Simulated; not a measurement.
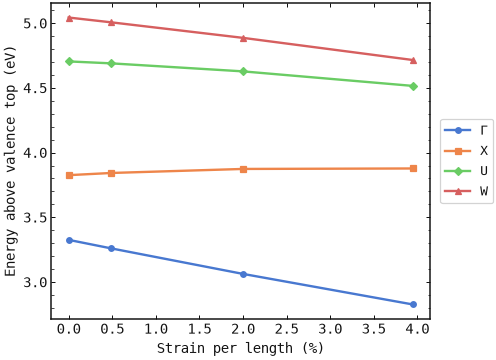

Lowest conduction level at each named k point, counted from the valence-band top at X. The names follow the standardised cell of this lattice; in reduced coordinates of the cell that was run, X is (0.5, 0, 0.5), U is (0.625, 0.25, 0.625) and W is (0.5, 0.25, 0.75).

System: fluorite-type MgCl2, space group Fm-3m, 3 atoms in the primitive cell, relaxed with r2SCAN; unstrained, cubic a = 6.333 Å. All lengths are scaled by the strain listed; symmetry fixes the atoms. Points keep the names and reduced coordinates of the unstrained primitive cell. PBE, built-in PAW set, no spin polarisation, no spin-orbit coupling, 8×8×8 k mesh, 420 eV cutoff, Fermi-Dirac smearing of 0.02 eV.

> How does each level move from 0 % to +3.95 %?

Γ falls by 0.50 eV, X rises by 0.05 eV, U falls by 0.18 eV and W falls by 0.32 eV.

> Which of these conduction levels is lowest, and does that change?

The lowest is the one at Γ, over the whole range, so among these points the gap stays indirect.

> How fast do the levels move with strain?

Straight lines through the points have slopes of −126 at Γ, +13 at X, −48 at U and −83 at W (meV for each 1 % of strain).

The values:
| strain | Γ (eV) | X (eV) | U (eV) | W (eV) |
| --- | --- | --- | --- | --- |
| 0 % | 3.33 | 3.83 | 4.70 | 5.04 |
| +0.49 % | 3.26 | 3.84 | 4.69 | 5.01 |
| +2 % | 3.06 | 3.87 | 4.63 | 4.89 |
| +3.95 % | 2.83 | 3.88 | 4.52 | 4.72 |

LDA, GGA and most meta-GGA functionals understate gaps. The cell was built by a generator and needn't be a form met in nature. The usual form of MgCl2 is layered (CdCl2-type).

Time and hardware: 4 timed runs behind this (PBE single point; inputs of 3 atoms) took 0.7 to 6.3 s of wall time each, on 2 to 4 threads (processor not recorded). Launch command of the longest: `dft run input.yaml --threads 2 --pin off --max-ram 2211MiB --backend cpu --events-out ev --progress --plain --runs-dir out`. The program was a development build.
